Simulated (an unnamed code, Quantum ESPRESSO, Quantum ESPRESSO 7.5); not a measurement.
## Ballistic transmission: C6 chain between two Li chains

How well does the junction conduct in the ballistic limit? It is: C6 chain between two Li chains.

Program: Quantum ESPRESSO 7.5. Level of theory: plane-wave DFT, PBE, GBRV ultrasoft pseudopotentials (cross-check by the unnamed code with PAW datasets). Results are calculated unless marked as measured.

## 1. The structure

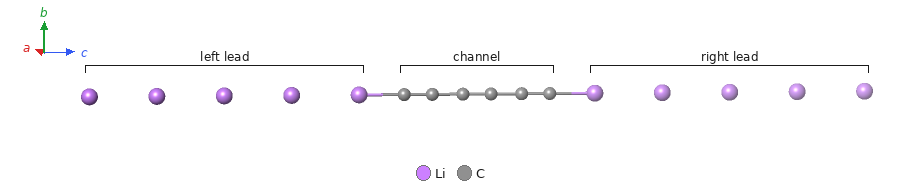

The cell as given, from the side, with the c axis across the page (lithium purple, carbon grey).

The cell holds 16 atoms: 10 Li and 6 C. Cell: a = 7.500 Å, b = 7.500 Å, c = 36.867 Å, α = 90.0°, β = 90.0°, γ = 90.0°. Regions: left lead, 5 atoms (5 Li); channel, 6 atoms (6 C); right lead, 5 atoms (5 Li). Vacuum lies along a and b. The structure is stacked along c, and the current runs across the ab planes.

## 2. Ground state

One periodic cell holds a stretch of lead, the junction and more lead; the atoms stay as built.

File scf.in:

```
&control
  prefix = 'scf'
  outdir = './out'
  pseudo_dir = './pseudo'
  calculation = 'scf'
  tprnfor = .true.
/
&system
  ibrav = 0
  nat = 16
  ntyp = 2
  ecutwfc = 34
  ecutrho = 170
  occupations = 'smearing'
  smearing = 'mv'
  degauss = 0.01
/
&electrons
  conv_thr = 1e-07
  mixing_beta = 0.25
  electron_maxstep = 120
  mixing_mode = 'local-TF'
/
ATOMIC_SPECIES
  Li  6.9400  li_pbe_v1.4.uspp.F.UPF
  C   12.0110  c_pbe_v1.2.uspp.F.UPF
CELL_PARAMETERS angstrom
  7.50000000000000 0.00000000000000 0.00000000000000
  0.00000000000000 7.50000000000000 0.00000000000000
  0.00000000000000 0.00000000000000 36.86740000000000
ATOMIC_POSITIONS crystal
  Li  0.500000000000 0.500000000000 0.000000000000
  Li  0.500000000000 0.500000000000 0.080016491535
  Li  0.500000000000 0.500000000000 0.160032983069
  Li  0.500000000000 0.500000000000 0.240049474604
  Li  0.500000000000 0.500000000000 0.320065966138
  C   0.500000000000 0.500000000000 0.373601067610
  C   0.500000000000 0.500000000000 0.406963875945
  C   0.500000000000 0.500000000000 0.443310350065
  C   0.500000000000 0.500000000000 0.476673158400
  C   0.500000000000 0.500000000000 0.513019632521
  C   0.500000000000 0.500000000000 0.546382440856
  Li  0.500000000000 0.500000000000 0.599917542327
  Li  0.500000000000 0.500000000000 0.679934033862
  Li  0.500000000000 0.500000000000 0.759950525396
  Li  0.500000000000 0.500000000000 0.839967016931
  Li  0.500000000000 0.500000000000 0.919983508465
K_POINTS automatic
  1 1 3 0 0 0
```

On the command line:

```console
$ OMP_NUM_THREADS=1 mpirun -n 2 pw.x -nk 1 -in scf.in > scf.out
```

The log of the run:

```text
Program PWSCF v.7.5 starts
[citation notice left out]

     Parallel version (MPI & OpenMP), running on       2 processor cores
     Number of MPI processes:                 2
     Threads/MPI process:                     1

     MPI processes distributed on     1 nodes
[...]
Current dimensions of program PWSCF are:
     Max number of different atomic species (ntypx) = 10
     Max number of k-points (npk) =  40000
     Max angular momentum in pseudopotentials (lmaxx) =  4
     Message from routine setup:
     using ibrav=0 with symmetry is DISCOURAGED, use correct ibrav instead

     R & G space division:  proc/nbgrp/npool/nimage =       2
     Subspace diagonalization in iterative solution of the eigenvalue problem:
     a serial algorithm will be used

     Parallelization info
     --------------------
     sticks:   dense  smooth     PW     G-vecs:    dense   smooth      PW
     Min        1354    1088    276               261916   187442   23790
     Max        1355    1089    277               261937   187457   23803
     Sum        2709    2177    553               523853   374899   47593

     Using Slab Decomposition

     bravais-lattice index     =            0
     lattice parameter (alat)  =      14.1729  a.u.
     unit-cell volume          =   13994.6370 (a.u.)^3
     number of atoms/cell      =           16
     number of atomic types    =            2
     number of electrons       =        54.00
     number of Kohn-Sham states=           32
     kinetic-energy cutoff     =      34.0000  Ry
     charge density cutoff     =     170.0000  Ry
     scf convergence threshold =      1.0E-07
     mixing beta               =       0.2500
     number of iterations used =            8  local-TF  mixing
     Exchange-correlation= SLA  PW   PBE  PBE
                           (   1   4   3   4   0   0   0)

     celldm(1)=  14.172946  celldm(2)=   0.000000  celldm(3)=   0.000000
     celldm(4)=   0.000000  celldm(5)=   0.000000  celldm(6)=   0.000000

     crystal axes: (cart. coord. in units of alat)
               a(1) = (   1.000000   0.000000   0.000000 )
               a(2) = (   0.000000   1.000000   0.000000 )
               a(3) = (   0.000000   0.000000   4.915653 )

     reciprocal axes: (cart. coord. in units 2 pi/alat)
               b(1) = (  1.000000  0.000000  0.000000 )
               b(2) = (  0.000000  1.000000  0.000000 )
               b(3) = (  0.000000  0.000000  0.203432 )

     PseudoPot. # 1 for Li read from file:
     ./pseudo/li_pbe_v1.4.uspp.F.UPF
     Pseudo is Ultrasoft, Zval =  3.0
     Generated by new atomic code, or converted to UPF format
     Using radial grid of  751 points,  5 beta functions with:
                l(1) =   0
                l(2) =   0
                l(3) =   0
                l(4) =   1
                l(5) =   1
     Q(r) pseudized with 10 coefficients,  rinner =    1.150   1.150   1.150

     PseudoPot. # 2 for C  read from file:
     ./pseudo/c_pbe_v1.2.uspp.F.UPF
     Pseudo is Ultrasoft + core correction, Zval =  4.0
     Generated by new atomic code, or converted to UPF format
     Using radial grid of  721 points,  4 beta functions with:
                l(1) =   0
                l(2) =   0
                l(3) =   1
                l(4) =   1
     Q(r) pseudized with  8 coefficients,  rinner =    1.100   1.100   1.100

     atomic species   valence    mass     pseudopotential
     Li                3.00     6.94000     Li( 1.00)
     C                 4.00    12.01100     C ( 1.00)

      8 Sym. Ops. (no inversion) found

   Cartesian axes

     site n.     atom                  positions (alat units)
         1        Li     tau(   1) = (   0.5000000   0.5000000   0.0000000  )
         2        Li     tau(   2) = (   0.5000000   0.5000000   0.3933333  )
         3        Li     tau(   3) = (   0.5000000   0.5000000   0.7866667  )
         4        Li     tau(   4) = (   0.5000000   0.5000000   1.1800000  )
         5        Li     tau(   5) = (   0.5000000   0.5000000   1.5733333  )
         6        C      tau(   6) = (   0.5000000   0.5000000   1.8364933  )
         7        C      tau(   7) = (   0.5000000   0.5000000   2.0004933  )
         8        C      tau(   8) = (   0.5000000   0.5000000   2.1791600  )
         9        C      tau(   9) = (   0.5000000   0.5000000   2.3431600  )
        10        C      tau(  10) = (   0.5000000   0.5000000   2.5218267  )
        11        C      tau(  11) = (   0.5000000   0.5000000   2.6858267  )
        12        Li     tau(  12) = (   0.5000000   0.5000000   2.9489867  )
        13        Li     tau(  13) = (   0.5000000   0.5000000   3.3423200  )
        14        Li     tau(  14) = (   0.5000000   0.5000000   3.7356533  )
        15        Li     tau(  15) = (   0.5000000   0.5000000   4.1289867  )
        16        Li     tau(  16) = (   0.5000000   0.5000000   4.5223200  )

     number of k points=     2  Marzari-Vanderbilt smearing, width (Ry)=  0.0100
                       cart. coord. in units 2pi/alat
        k(    1) = (   0.0000000   0.0000000   0.0000000), wk =   0.6666667
        k(    2) = (   0.0000000   0.0000000   0.0678106), wk =   1.3333333

     Dense  grid:   523853 G-vectors     FFT dimensions: (  60,  60, 300)

     Smooth grid:   374899 G-vectors     FFT dimensions: (  54,  54, 270)

     Estimated max dynamical RAM per process >     559.68 MB

     Estimated total dynamical RAM >       1.09 GB

     Initial potential from superposition of free atoms

     starting charge      49.4923, renormalised to      54.0000

     negative rho (up, down):  1.375E-05 0.000E+00
     Starting wfcs are   74 randomized atomic wfcs

     total cpu time spent up to now is        6.3 secs

     per-process dynamical memory:   186.8 Mb

     Self-consistent Calculation

     iteration #  1     ecut=    34.00 Ry     beta= 0.25
     Davidson diagonalization with overlap
     ethr =  1.00E-02,  avg # of iterations = 15.0

     negative rho (up, down):  1.733E-01 0.000E+00

     total cpu time spent up to now is       20.6 secs

     total energy              =    -238.09813188 Ry
     estimated scf accuracy    <     664.59599410 Ry

     iteration #  2     ecut=    34.00 Ry     beta= 0.25
[...]
negative rho (up, down):  1.605E+01 0.000E+00

[...]
total energy              =     -86.14817524 Ry
     estimated scf accuracy    <     641.48371828 Ry

     iteration #  3     ecut=    34.00 Ry     beta= 0.25
[...]
c_bands:  3 eigenvalues not converged
[...]
c_bands:  1 eigenvalues not converged
[...]
Minimization algorithm failed to find Fermi energy: reverting to bisection
     Possible cause: smearing is larger than the electronic band-gap.

     negative rho (up, down):  4.526E-01 0.000E+00

[...]
total energy              =    -240.48731373 Ry
     estimated scf accuracy    <     303.53887788 Ry

     iteration #  6     ecut=    34.00 Ry     beta= 0.25
[...]
negative rho (up, down):  8.031E-01 0.000E+00

[...]
total energy              =    -247.79792730 Ry
     estimated scf accuracy    <     588.76592950 Ry

     iteration #  7     ecut=    34.00 Ry     beta= 0.25
[...]
negative rho (up, down):  8.896E-01 0.000E+00

[...]
total energy              =    -243.42444691 Ry
     estimated scf accuracy    <     580.98475152 Ry

     iteration #  8     ecut=    34.00 Ry     beta= 0.25
[...]
negative rho (up, down):  8.390E-01 0.000E+00

[...]
total energy              =    -249.68745545 Ry
     estimated scf accuracy    <     562.06524539 Ry

     iteration #  9     ecut=    34.00 Ry     beta= 0.25
[...]
negative rho (up, down):  8.285E-01 0.000E+00

[...]
total energy              =    -250.19371156 Ry
     estimated scf accuracy    <     586.85387689 Ry

     iteration # 10     ecut=    34.00 Ry     beta= 0.25
[...]
negative rho (up, down):  6.420E-01 0.000E+00

[...]
total energy              =    -236.75924290 Ry
     estimated scf accuracy    <     589.48763254 Ry

     iteration # 11     ecut=    34.00 Ry     beta= 0.25
[...]
negative rho (up, down):  1.389E+00 0.000E+00

[...]
total energy              =    -204.11763935 Ry
     estimated scf accuracy    <     543.96001280 Ry

     iteration # 12     ecut=    34.00 Ry     beta= 0.25
[...]
negative rho (up, down):  1.383E+00 0.000E+00

[...]
total energy              =    -215.49422798 Ry
     estimated scf accuracy    <     170.98752472 Ry

[... 64 further iterations ...]
     iteration # 77     ecut=    34.00 Ry     beta= 0.25
[...]
negative rho (up, down):  2.771E-04 0.000E+00

[...]
total energy              =    -212.44899328 Ry
     estimated scf accuracy    <       0.00005419 Ry

     iteration # 78     ecut=    34.00 Ry     beta= 0.25
[...]
negative rho (up, down):  6.934E-04 0.000E+00

[...]
total energy              =    -212.44899958 Ry
     estimated scf accuracy    <       0.00001258 Ry

     iteration # 79     ecut=    34.00 Ry     beta= 0.25
[...]
negative rho (up, down):  7.138E-04 0.000E+00

[...]
total energy              =    -212.44900349 Ry
     estimated scf accuracy    <       0.00000767 Ry

     iteration # 80     ecut=    34.00 Ry     beta= 0.25
[...]
negative rho (up, down):  7.380E-04 0.000E+00

[...]
total energy              =    -212.44900440 Ry
     estimated scf accuracy    <       0.00000708 Ry

     iteration # 81     ecut=    34.00 Ry     beta= 0.25
[...]
negative rho (up, down):  3.836E-04 0.000E+00

[...]
total energy              =    -212.44900109 Ry
     estimated scf accuracy    <       0.00000384 Ry

     iteration # 82     ecut=    34.00 Ry     beta= 0.25
[...]
negative rho (up, down):  3.638E-04 0.000E+00

[...]
total energy              =    -212.44900167 Ry
     estimated scf accuracy    <       0.00000096 Ry

     iteration # 83     ecut=    34.00 Ry     beta= 0.25
[...]
negative rho (up, down):  3.106E-04 0.000E+00

[...]
total energy              =    -212.44900185 Ry
     estimated scf accuracy    <       0.00000069 Ry

     iteration # 84     ecut=    34.00 Ry     beta= 0.25
[...]
negative rho (up, down):  1.451E-04 0.000E+00

[...]
total energy              =    -212.44900207 Ry
     estimated scf accuracy    <       0.00000043 Ry

     iteration # 85     ecut=    34.00 Ry     beta= 0.25
[...]
negative rho (up, down):  1.374E-04 0.000E+00

[...]
total energy              =    -212.44900214 Ry
     estimated scf accuracy    <       0.00000013 Ry

     iteration # 86     ecut=    34.00 Ry     beta= 0.25
[...]
negative rho (up, down):  1.836E-04 0.000E+00

[...]
End of self-consistent calculation

          k = 0.0000 0.0000 0.0000 ( 46865 PWs)   bands (ev):

   -51.3084 -51.3079 -51.2590 -51.2547 -51.1962 -51.1954 -51.1946 -51.1945
   -49.7947 -49.7939 -17.8681 -16.6567 -15.4596 -13.3555 -11.7728  -6.8237
    -6.8237  -5.5563  -5.5247  -5.2278  -5.2278  -4.0029  -3.8783  -3.6914
    -3.4461  -3.3543  -3.3543  -3.1868  -2.8155  -2.4449  -2.1213  -1.9153

          k = 0.0000 0.0000 0.0678 ( 46869 PWs)   bands (ev):

   -51.3084 -51.3079 -51.2590 -51.2548 -51.1962 -51.1954 -51.1946 -51.1945
   -49.7947 -49.7939 -17.8681 -16.6567 -15.4596 -13.3555 -11.7729  -6.8237
    -6.8237  -5.5563  -5.5247  -5.2278  -5.2278  -4.0029  -3.8783  -3.6914
    -3.4461  -3.3543  -3.3543  -3.1868  -2.8154  -2.4449  -2.1212  -1.9153

     the Fermi energy is    -3.2590 ev

!    total energy              =    -212.44900212 Ry
     estimated scf accuracy    <       0.00000008 Ry
     smearing contrib. (-TS)   =       0.00121292 Ry
     internal energy E=F+TS    =    -212.45021504 Ry

     The total energy is F=E-TS. E is the sum of the following terms:
     one-electron contribution =    -424.03464904 Ry
     hartree contribution      =     199.31699414 Ry
     xc contribution           =     -54.03030687 Ry
     ewald contribution        =      66.29774673 Ry

     convergence has been achieved in  86 iterations

     negative rho (up, down):  1.836E-04 0.000E+00

     Forces acting on atoms (cartesian axes, Ry/au):

     atom    1 type  1   force =     0.00000000    0.00000000    0.00238986
     atom    2 type  1   force =     0.00000000    0.00000000   -0.00283092
     atom    3 type  1   force =     0.00000000    0.00000000    0.00447190
     atom    4 type  1   force =     0.00000000    0.00000000   -0.01020788
     atom    5 type  1   force =     0.00000000    0.00000000    0.02622622
     atom    6 type  2   force =     0.00000000    0.00000000   -0.09540101
     atom    7 type  2   force =     0.00000000    0.00000000    0.07968306
     atom    8 type  2   force =     0.00000000    0.00000000   -0.04802316
     atom    9 type  2   force =     0.00000000    0.00000000    0.04798606
     atom   10 type  2   force =     0.00000000    0.00000000   -0.07967235
     atom   11 type  2   force =     0.00000000    0.00000000    0.09542911
     atom   12 type  1   force =     0.00000000    0.00000000   -0.02623792
     atom   13 type  1   force =     0.00000000    0.00000000    0.01020571
     atom   14 type  1   force =     0.00000000    0.00000000   -0.00447230
     atom   15 type  1   force =     0.00000000    0.00000000    0.00284092
     atom   16 type  1   force =     0.00000000    0.00000000   -0.00238730

     Total force =     0.192785     Total SCF correction =     0.000257

[...]
=------------------------------------------------------------------------------=
   JOB DONE.
=------------------------------------------------------------------------------=
```

It took 16 min on 2 MPI ranks of Arm Neoverse N1, shared host; peak memory 1.1 GiB; 32 min of CPU time.

This step gave:

- free energy: -2890.5159 eV
- Fermi energy: -3.259 eV

The program's own clock; routines nest. Time by routine:

| routine | wall time (s) | calls |
| --- | --- | --- |
| PWSCF | 966 | 1 |
| electrons | 956.9 | 1 |
| c_bands | 493.5 | 86 |
| cegterg | 483.3 | 174 |
| h_psi | 382.8 | 924 |
| fftw | 338.4 | 37294 |
| vloc_psi | 311.9 | 924 |
| mix_rho | 243.9 | 86 |
| ffts | 149.4 | 10628 |
| sum_band | 131.5 | 86 |
| newd | 57.35 | 87 |
| calbec | 46.96 | 1104 |
| h_psi:calbec | 35.2 | 924 |
| add_vuspsi | 34.95 | 924 |

The run needed 86 iterations to bring the estimated error under 1e-07 Ry; the largest force on any atom, held or free, is 2.45 eV/Å.

(Continued in part 2 of 4.)

[Logs are printed without paths, hosts, clocks, repeated set-up lines and the standing remarks that a program may print on its own settings, such as how far it seeks lower states.]

[Hosts, paths, dates, database ids (printed as entryN), source tags and the programs' standing remarks are cut or masked in the printed files.]

[Maps of the electrostatic potential energy from the unnamed code leave out the sawtooth potential of an applied field or a dipole correction, so their vacuum need not be flat; planar profiles and work functions include it.]
